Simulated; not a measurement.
**ZnSe: density, localisation and related maps**

Input

```
crystal:
  lattice:
    - [6.3925911191, 0.0, 0.0]
    - [-3.1962955595, 5.5361463051, 0.0]
    - [0.0, 0.0, 3.9014754455]
  atoms:
    - { symbol: Zn, position: [0.6135456714, 0.6135456714, 0.0] }
    - { symbol: Zn, position: [0.3864543286, 0.0, 0.3333333333] }
    - { symbol: Zn, position: [0.0, 0.3864543286, 0.6666666667] }
    - { symbol: Se, position: [0.0, 0.6323664643, 0.1666666667] }
    - { symbol: Se, position: [0.3676335357, 0.3676335357, 0.5] }
    - { symbol: Se, position: [0.6323664643, 0.0, 0.8333333333] }
basis:
  ecutwfc: 420
kpoints:
  mp_grid: { grid: [6, 6, 8] }
hamiltonian:
  xc: pbe
scf:
  occupations: { method: gaussian, width: 0.02 }
output:
  forces: true
  stress: true
  eigenvalues: true
  write_density: true
  write_potential: true
  elf: true
  volumetric_format: npy
relax:
  adjacent_minimum: "off"
  f_tol: 0.01
  max_steps: 80
  cell: { stress_tol: 0.05 }
```

Launched as:

```sh
dft run input.yaml --threads 1 --pin off --max-ram 2560MiB --backend cpu --events-out ev --progress --plain --runs-dir out
```

Below, planes, directions and counts refer to the conventional cell (a = 6.40 Å, b = 6.40 Å, c = 3.90 Å, α = 90.00°, β = 90.00°, γ = 120.00°).

The fields are those of the relaxed geometry.

Space group P3₁21; a structure generated by program, which may or may not match a known phase.

Level of theory: DFT PBE, scalar-relativistic, plane waves, PAW.

The density is the valence pseudo-density of a PAW calculation; it isn't the true density close to the nuclei.

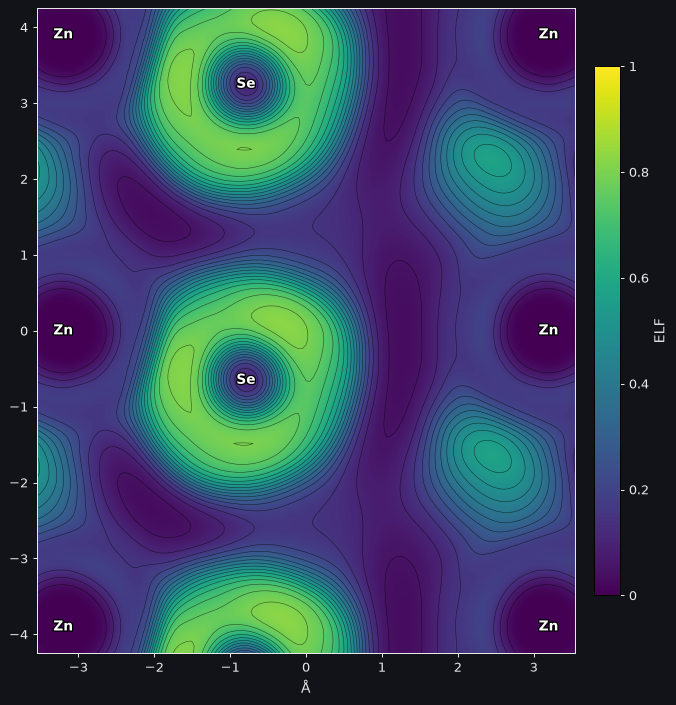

Figure 1. Electron localisation function on the (100) plane of the conventional cell.

Q: What do the fields say about this system?

A: The plane passes through Zn and Se nuclei. Zn–Se (2.50 Å): the ELF is about 0.60 at the midpoint.

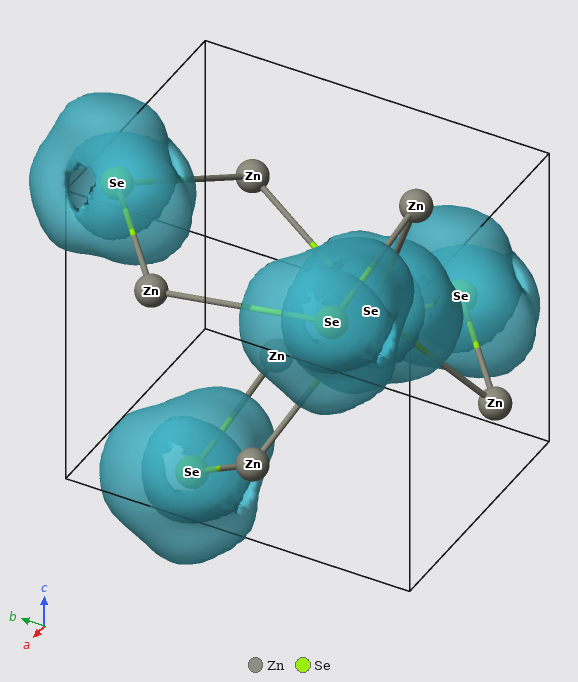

Figure 2. Isosurface of the electron localisation function at 0.75 (cyan), seen at an oblique angle. Only the valence region is drawn (cores and ρ < 0.01 e/Å³ removed). Sticks mark near contacts.

Q: Identify the bonds, lone pairs and shells in this picture.

A: The surface consists of three regions wrapped around Se (the valence shell of each), counted in one cell of 6 atoms. Any copies at cell faces, edges or corners count once.

Q: Metal or insulator at this level of theory?

A: It is gapped, with a Kohn–Sham gap of 1.00 eV at the computed k-points (the band edges may lie off the mesh, which would make the gap smaller).

The PBE cell relaxation behind this (6 atoms in its input) took 2.1 min of wall time on one thread of Arm Neoverse V1, with a peak memory of 0.51 GiB. The host was shared with other jobs. The program was a development build.
